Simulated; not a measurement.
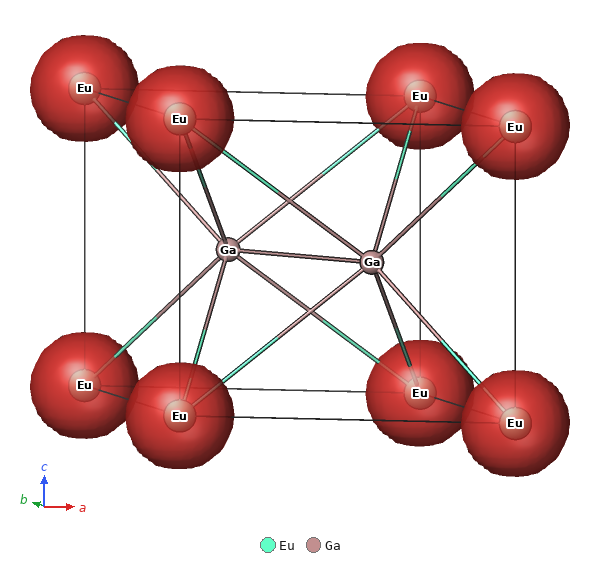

Figure 1: EuGa2. Isosurfaces of the spin density (up minus down) at +1 (red) and −1 e/Å³ (blue), seen at an oblique angle. Sticks mark near contacts.

Space group P6/mmm; a generated structure, not necessarily the stable one; built by placing these elements on a known structure type; no Hubbard U on the f states and no spin–orbit coupling; spin-polarised.

Theory: DFT PBEsol, scalar-relativistic, plane waves, PAW.

Core electrons are frozen (PAW), and the valence fields are smoothed inside the atomic spheres.

Q: Describe the spin distribution.

A: The largest spin moments sit on Eu: +6.7 μB in one cell of 3 atoms: parallel main moments, as the calculation's own cell holds one site of this kind. The cell of the calculation (3 atoms) carries 7.1 μB of net spin moment. Only one sign reaches the isovalue.

Timing: the PBEsol cell relaxation behind this (3 atoms in its input) took 32 s on 8 threads of Arm Neoverse V2, with a peak memory of 0.63 GiB. The host was shared, and the program was a development build.
